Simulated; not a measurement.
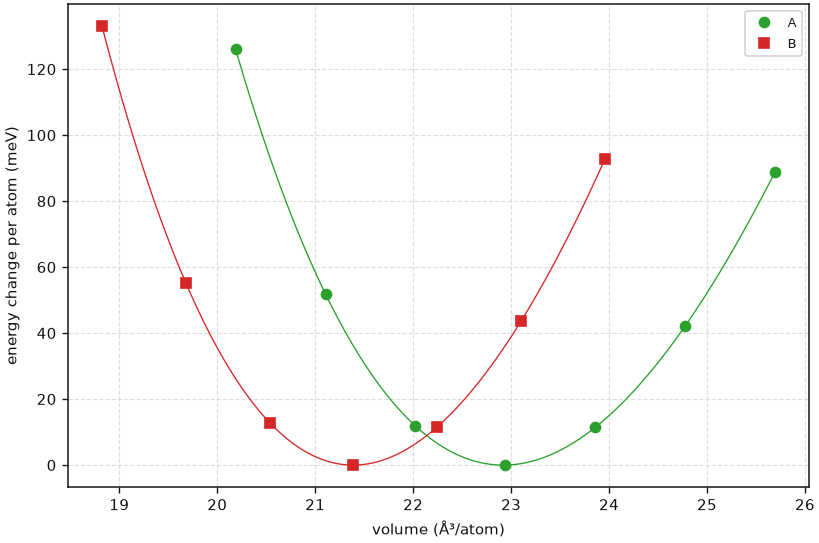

The figure compares two calculations of the energy against volume, each curve from its own zero. The first is for Hf, space group P6/mmm (No. 191).

The cell holds 3 atoms.

How it was computed, with an electronic-structure code: plane-wave DFT, scalar-relativistic PAW made under PBE with cores redone for the functional, no dispersion; the given relaxed cell is scaled uniformly, energy at zero smearing counts from the unscaled cell, pressure at the given Fermi-Dirac smearing is positive in compression. Level: BLYP, no spin polarisation.

- wave cutoff: 420 eV
- smearing width: 0.1 eV
- k mesh: 8×8×11

In the second, the level changes from BLYP to PBEsol, each curve being scaled from that level's own relaxed cell. The second calculation uses k mesh 8×8×12.

Question: Which of A and B is the second calculation, and what did the change do?

Answer: B. The equilibrium volume falls from 22.92 to 21.39 Å³/atom (−6.7 %) and the bulk modulus rises from 102 to 114 GPa (+12 %).

V0 and the bulk modulus come from third-order Birch–Murnaghan fits.

Wall time of the runs with 3 atoms in the input: PBEsol equation of state (7 runs), 3.8 to 6.4 s each on 2 threads of Intel Xeon 6975P-C (Granite Rapids); BLYP equation of state (7 runs), 6.2 to 8.8 s each on 2 threads of Arm Neoverse V1. This isn't a like-for-like benchmark. The hosts were shared, and the program was a development build.
